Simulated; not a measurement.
Single-point calculation of BN

- system: BN (slab, 2 atoms in the cell)
- method: DFT, PBEsol, plane waves, PAW, no spin polarisation

The geometry comes from this level: r2SCAN. It belongs to a series of runs on one base structure; here: drawn settings.

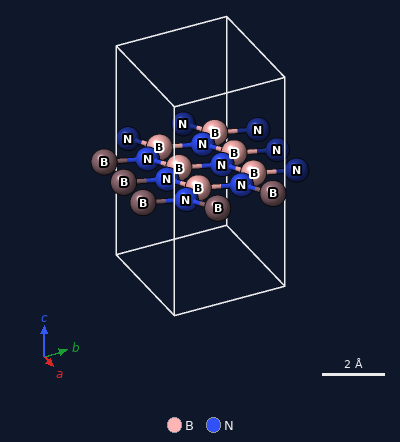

Figure 1. The input geometry (ball-and-stick view of the 3 × 2 repeat of the cell, with the vacuum cut short, seen slightly off an axis; neighbours outside the cell are drawn fainter). Near neighbours in the crystal (not all of them lie inside the picture): B has 3 N at 1.44 Å; N has 3 B at 1.44 Å.

Key numbers:

| quantity | value |
| --- | --- |
| outcome | converged |
| electrons treated | 8 |
| free energy | −533.7683 eV |
| Fermi energy | −5.886 eV |
| gap on the k-point mesh | 4.65 eV |
| hardware | 4 threads of Arm Neoverse V2, 24 GiB of memory available, shared host |
| wall time | 3.4 s (CPU time 11 s) |
| peak memory | 0.42 GiB |

Remarks:

Settings chosen away from the usual ones: drawn settings.

Input file:
```yaml
crystal:
  lattice:
    - [2.5000677424, 0.0, 0.0]
    - [-1.2500338712, 2.1651221761, 0.0]
    - [0.0, 0.0, 24.6]
  atoms:
    - { symbol: B, position: [0.3333333333, 0.6666666667, 0.3333333333] }
    - { symbol: "N", position: [0.6666666667, 0.3333333333, 0.3333333333] }
  periodic: [true, true, false]
kpoints:
  mp_grid: { grid: [9, 9, 1] }
hamiltonian:
  xc: pbesol
scf:
  occupations: { method: fixed }
output:
  optics:
    e_range: [0, 10]
    de: 0.2
    sigma: 0.25
    scissors: 1.0
    scheme: fermi_dirac
    bands: auto
    kdotp_interpolation: "off"
```

Command:
```bash
dft run input.yaml --threads 4 --pin off --max-ram 5529MiB --backend cpu --events-out ev --progress --plain --runs-dir out
```

What the program printed:
```
Engine: dft, aarch64-unknown-linux-gnu
Pseudopotentials: kind: paw
Pseudopotential: B, paw, valence charge 3, recommended cutoff 420 eV (normal), B.paw
Pseudopotential: N, paw, valence charge 5, recommended cutoff 420 eV (normal), N.paw
Functional definition: PBEsol
  exchange = pbesol_x
  correlation = pbesol_c
Crystal: 2 atoms, lattice volume = 133.159 Å³
Basis set: ecut = 420 eV, 2585 PW (Γ)
Bands: 8, of which v1, the nominal top of the filled ones, is band 4 counted from 1 (3 counted from 0)
Symmetry: 12 space group operations
Space group: P-6m2 (ITA 187), of the structure as read, at distance tolerance 5.1e-5 Å
k-points: 12 of 81 (time reversal used)
Non-local potential: B, projectors of the file, l = 0: 2, l = 1: 2, l = 2: 1
Non-local potential: N, projectors of the file, l = 0: 2, l = 1: 2, l = 2: 1
PAW form: soft (Blöchl's): semilocal exchange-correlation on the pseudo side does not see the compensation charge
PAW frozen core: B, regenerated for the run's functional, and the local potential with it (the file was generated under x = pbe(κ = 0.804, μ = 0.2195149727645171), c = pbe(β = 0.06672455060314922))
PAW frozen core: N, regenerated for the run's functional, and the local potential with it (the file was generated under x = pbe(κ = 0.804, μ = 0.2195149727645171), c = pbe(β = 0.06672455060314922))
PAW one-centre angular grid: B, 110 points (default); XC on 64 Gauss nodes
PAW one-centre angular grid: N, 110 points (default); XC on 64 Gauss nodes
Initial density: superposition of atomic densities (neutral atoms: chi_scale 0, normalization atom), corrected by the library's trained network
Initial wavefunctions: pseudopotential atomic-orbital guess
Functional: x = pbesol(κ = 0.804, μ = 0.12345679012345678), c = pbesol(β = 0.046)
SCF iter   1: F=—  HF=-533.769698 eV  |F-HF|=—  |Δ(HF+E_count)|=         —  Δρ=3.54e-3  dr2=1.23e-2  ethr=1.77e-3  ⟨swp⟩=6.4  Hψ=701  notcnv=0  defer=24
preconditioner: auto → none  [insulator: Δε(μ)=4.541 eV  Ē_g=15.795 eV  n_scr=12 (ndim 8)  ℏωp=9.1 eV  f_vac=0.822  ε∞_Penn≈1.3]
SCF iter   2: F=—  HF=-533.768316 eV  |F-HF|=—  |Δ(HF+E_count)|=   1.38e-3  Δρ=1.25e-3  dr2=1.50e-3  ethr=1.54e-4  ⟨swp⟩=3.0  Hψ=282  notcnv=0  defer=24
SCF iter   3: F=—  HF=-533.768159 eV  |F-HF|=—  |Δ(HF+E_count)|=   1.57e-4  Δρ=5.04e-4  dr2=1.64e-4  ethr=1.88e-5  ⟨swp⟩=3.5  Hψ=207  notcnv=0  defer=24
SCF iter   4: F=—  HF=-533.768300 eV  |F-HF|=—  |Δ(HF+E_count)|=   1.41e-4  Δρ=6.95e-5  dr2=4.25e-6  ethr=2.05e-6  ⟨swp⟩=3.3  Hψ=171  notcnv=0  defer=24
SCF iter   5: F=—  HF=-533.768310 eV  |F-HF|=—  |Δ(HF+E_count)|=   9.88e-6  Δρ=1.40e-5  dr2=2.01e-7  ethr=5.31e-8  ⟨swp⟩=3.0  Hψ=190  notcnv=0  defer=24
SCF iter   6: F=—  HF=-533.768312 eV  |F-HF|=—  |Δ(HF+E_count)|=   1.26e-6  Δρ=4.41e-6  dr2=1.80e-8  ethr=2.51e-9  ⟨swp⟩=3.1  Hψ=188  notcnv=0  defer=24
SCF iter   7: F=—  HF=-533.768312 eV  |F-HF|=—  |Δ(HF+E_count)|=   6.86e-9  Δρ=1.13e-6  dr2=1.02e-9  ethr=2.25e-10  ⟨swp⟩=2.5  Hψ=159  notcnv=0  defer=24
SCF iter   8: F=—  HF=-533.768312 eV  |F-HF|=—  |Δ(HF+E_count)|=  1.89e-10  Δρ=2.96e-7  dr2=6.91e-11  ethr=1.27e-11  ⟨swp⟩=2.6  Hψ=158  notcnv=0  defer=24
SCF iter   9: F=-533.768312 eV  HF=-533.768312 eV  |F-HF|=4.55e-13  |Δ(HF+E_count)|=  1.94e-11  Δρ=2.25e-8  dr2=3.85e-13  ethr=1.00e-12  ⟨swp⟩=11.5  Hψ=724  notcnv=0
SCF 1 converged in 9 iterations: F = -533.768312 eV  dr2 = 3.85e-13
  greatest PAW one-centre occupation: 0.795 electrons in one spin orbital (limit 2), on the N atom at site 1 (counted from 0), in its partial waves of l = 0
NSCF: frozen V_eff on 12 k-points
NSCF: frozen V_eff on 1 k-points
NSCF: frozen V_eff on 1 k-points
NSCF: frozen V_eff on 1 k-points
NSCF: frozen V_eff on 1 k-points
SCF converged after 9 iterations
Free energy (F): -533.768312 eV
Harris-Foulkes:  -533.768312 eV  (|F-HF|=4.55e-13)
Internal energy: -533.768312 eV  (E = F + TS)
E sigma→0 (E₀):  -533.768312 eV
Fermi energy:    -5.886331 eV
--- Per-component energies (eV) ---
  E_band       = -104.195606
  E_kinetic    = 182.938411
  E_local      = -6248.019009  (includes V_loc(G=0)·N_el)
  E_nonlocal   = 58.037845
  E_hartree    = 3019.724996
  E_xc         = -91.182566
  E_vxc        = -113.597082  (∫ρ·V_xc dr)
  E_paw        = -198.957600  (= ΣΔE_a)
  E_vpaw       = -23.005848  (= ΣTr[D̂ρ^β])
  E_aug_tail   = 0.000096  (compensation charges beyond the density's cutoff)
  E_ewald      = 2743.646706
  E_core_change = 0.042810  (= ΣΔE_core)
  E_smearing   = -0.000000  (= −TS)
  E_closure    = 0.000000  (closes the sum)
  Σ components = -533.768312   (vs F -533.768312, Δ=0.00e0)
--- Band table (eV; the first three rows and the last of 12) ---
  k-point 0: bands = ["-23.5429", "-11.2015", "-7.1973", "-7.1973", "-1.0703 (-1.0704°)", "-0.1793 (-0.1938°)", "0.4029", "0.6695"]
  k-point 1: bands = ["-23.3045", "-10.8804", "-8.1617", "-7.6438", "-0.6644 (-0.6645°)", "0.2006 (0.1876°)", "0.8003", "1.0532"]
  k-point 2: bands = ["-22.6140", "-10.3614", "-9.9452", "-8.5924", "0.4901 (0.4900°)", "1.2851 (1.2788°)", "1.9810", "2.1589"]
  k-point 11: bands = ["-19.8205", "-13.8777", "-13.0359", "-5.8863", "-1.2326", "6.4170", "7.5305", "8.7806"]
  ° read free of the cell's end (the report's vacuum.weakly_bound_levels)
```

File optics_head.txt:
```
# E[eV]	eps2_xx	eps2_yy	eps2_zz	eps2_xy	eps2_xz	eps2_yz	eps1_xx	eps1_yy	eps1_zz	eps1_xy	eps1_xz	eps1_yz	loss_summed_bands_xx	loss_summed_bands_yy	loss_summed_bands_zz	eps1_completed_xx	eps1_completed_yy	eps1_completed_zz	eps2_completed_xx	eps2_completed_yy	eps2_completed_zz	loss_completed_xx	loss_co
# format = dft-optics/6
# eps_inf(xx yy zz) = 1.472594 1.472594 1.216469
# eps_inf_bands = all
# eps_inf_summed_bands(xx yy zz) = 1.468820 1.468820 1.209136
# eps_inf_completed(xx yy zz) = 1.472594 1.472594 1.216469
# k_sum = mesh_points (output.optics.kdotp_interpolation: off)
# eps_inf_relative_error = 0.0091
# f_sum_n_eff(xx yy zz) = 6.547320 6.547320 5.694862 of n_electrons = 8.000000
# f_sum_n_eff_momentum_only(xx yy zz) = 6.872364 6.872364 6.301519
# loss_f_sum_n_eff(xx yy zz) = 7.046424 7.046424 6.020618
# perfect_screening_sum(xx yy zz) = 0.319181 0.319181 0.172963
# perfect_screening_sum_on_rows(xx yy zz) = 0.319182 0.319182 0.172963
# the maxima of the summed bands' own loss function (the loss_summed_bands columns) are measured between the rows too: peak_sampling_summed_bands says what part of their heights the rows count for, and missed_extrema_summed_bands lists those of which they count for under four fifths, the half width
# peak_sampling_summed_bands_xx(least_part_sampled least_sampled_at_ev n_extrema n_missed) = 9.752354e-1 7.482332947100067 2 0
# peak_sampling_summed_bands_yy(least_part_sampled least_sampled_at_ev n_extrema n_missed) = 9.752354e-1 7.482332947100068 2 0
# peak_sampling_summed_bands_zz(least_part_sampled least_sampled_at_ev n_extrema n_missed) = none
# peak_sampling_completed and missed_extrema_completed say the same of the loss function that is bounded in the bands left out (the loss_completed columns), of its maxima between two points that are bounded alone
# peak_sampling_completed_xx(least_part_sampled least_sampled_at_ev n_extrema n_missed) = 9.764773e-1 7.480539708311838 2 0
# peak_sampling_completed_yy(least_part_sampled least_sampled_at_ev n_extrema n_missed) = 9.764773e-1 7.480539708311837 2 0
# peak_sampling_completed_zz(least_part_sampled least_sampled_at_ev n_extrema n_missed) = none
# n_bands = 51
# n_bands_set_by = photon_energy
# the loss_summed_bands columns' heights are not shown to be converged in n_bands (drawn for output.optics.bands)
# valid_up_to_ev = 28.608073
# least_direct_gap_ev = 4.653706e0 at k(fractional) = 0.333333 0.333333 0.000000, k_point = 11, channel = 0, bands = 3 4 (counted from 0)
# evaluated_top_ev = 62.200000
# all_electron_strengths = true
# band_completion = completed
# the eps1, eps2 and loss_summed_bands columns, and eps_inf_summed_bands or eps1_interband_at_0, are the summed bands' own on every row. eps_inf is eps_inf_completed where that is given along all three axes. loss_summed_bands is the loss function of that eps1 and eps2 (beside carriers the total's).
# response = whole
# tolerance = 0.01
# method = lanczos_chains
# lanczos_steps = 4
# chains_run = together
# ended_by = wanted_rows_settled
# boundable_up_to_ev = 29.358063
# wanted_up_to_ev = 23.351108
# the run works to bound the rows up to wanted_up_to_ev and no higher ones, so that a peak of the completed columns over that energy may read nan with no warning: a higher spectra_wanted_up_to under output.optics.bands (a deck at auto types it in the place of auto) has the run work for it too
# bound_at_0(xx yy zz) = bounded bounded bounded
# rows_by_bound_xx(bounded bounds_too_wide limited_by_band_error limited_by_mesh_spread above_boundable_range not_finite) = 51 0 0 0 0 0
# rows_by_bound_yy(bounded bounds_too_wide limited_by_band_error limited_by_mesh_spread above_boundable_range not_finite) = 51 0 0 0 0 0
# rows_by_bound_zz(bounded bounds_too_wide limited_by_band_error limited_by_mesh_spread above_boundable_range not_finite) = 51 0 0 0 0 0
# bounded_ranges_ev_xx = 0.000000-10.000000
# bounded_ranges_ev_yy = 0.000000-10.000000
# bounded_ranges_ev_zz = 0.000000-10.000000
```
